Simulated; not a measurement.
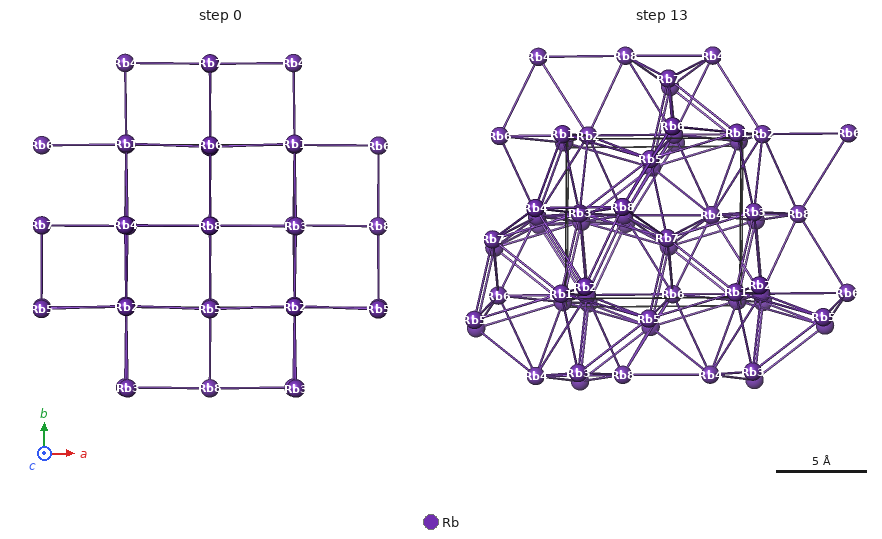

The structure of a crystal of Rb (a generated structure, set up in P1) (coarse preliminary run) before (left) and after (right) a relaxation, at one scale.

A ball-and-stick model of the cell of the calculation, seen along the c axis.

All numbers below come from DFT PBE, scalar-relativistic, plane waves, PAW. (plane-wave cutoff 420 eV; k-point mesh 4 × 4 × 4; occupations gaussian; smearing width 0.2 eV; no spin polarisation; cell and atoms relaxed; force threshold 0.025 eV/Å; at most 60 steps)

### Describe what moved and what it gained.

The run was cut off at its time limit before it had confirmed the relaxation, so the last structure need not be the relaxed one. The atom that moves furthest relative to the cell is Rb8 (1.73 Å along [−3 1 −1]). The drawn cell changes as follows: a 9.361 → 9.698 Å (+3.6 %), b 9.024 → 8.893 Å (−1.4 %), c 9.320 → 8.790 Å (−5.7 %), α 88.6° → 82.7°, β 88.9° → 90.2°, γ 90.0° → 89.1°; the volume changes by −4.4 %. Among the contacts that change: Rb4–Rb5 7.853 → 5.620 Å, Rb4–Rb6 6.511 → 4.897 Å, Rb1–Rb6 6.513 → 4.962 Å, Rb2–Rb5 6.623 → 5.080 Å. Among the angles between lasting bonds that change: Rb8–Rb7–Rb8 179.2° → 113.9°, Rb8–Rb6–Rb8 179.4° → 116.1°, Rb3–Rb4–Rb3 176.4° → 122.5°. The space group stays P1 (No. 1). After 13 geometry steps the energy has fallen by 71.9 meV per atom. Largest force component: 0.066 eV/Å at the start, 0.019 eV/Å at the end. The pressure goes from 0.02 to 0.00 GPa. Cost: 9.7 min on 1 thread of AMD EPYC 9R45 96-Core Processor (Zen 5) (shared host), peak memory 1.2 GiB.
